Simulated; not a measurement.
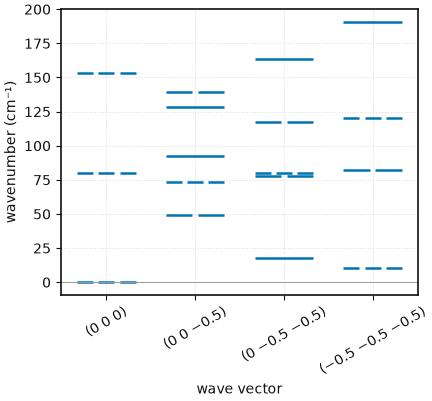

Figure. Phonon frequencies at several wave vectors (in fractions of the reciprocal vectors of the given cell) for Au, space group Pm-3m (No. 221). Imaginary frequencies are drawn as negative.

No frequency is imaginary, so the structure is stable to these displacements at the wave vectors computed. The highest mode among the wave vectors computed lies at 190.6 cm⁻¹, at (−0.5 −0.5 −0.5).

Calculation: harmonic phonon frequencies at the irreducible points of a q mesh with atoms at rest in the given cell, q in fractions of the reciprocal cell vectors, no long-range term at q = 0, imaginary frequencies are negative, the first points where there are many; plane waves with PAW datasets. Level: PBE, no spin polarisation.

wave cutoff 420 eV; k mesh 12×12×12; occupations Fermi–Dirac; smearing width 0.15 eV; pressure 0 GPa; phonon method linear response; q mesh 2×2×2.

The given structure:
```xyz
3
Lattice="3.9824 0.0000 0.0000 0.0000 3.9824 0.0000 0.0000 0.0000 3.9824" Properties=species:S:1:pos:R:3 pbc="T T T"
Au    1.9912    0.0000    0.0000
Au    0.0000    1.9912    0.0000
Au    0.0000    0.0000    1.9912
```

Keep in mind: metal sensitive to the k mesh.

The PBE phonon run behind this needed 11 min of wall time on one thread of Intel Xeon Platinum 8375C (Ice Lake), with a peak memory of 1.8 GiB. Launch command: `dft run input.yaml --threads 1 --pin off --max-ram 3072MiB --backend cpu --events-out ev --progress --plain --runs-dir out`. The host was shared, so the time is rough. The program was a development build.
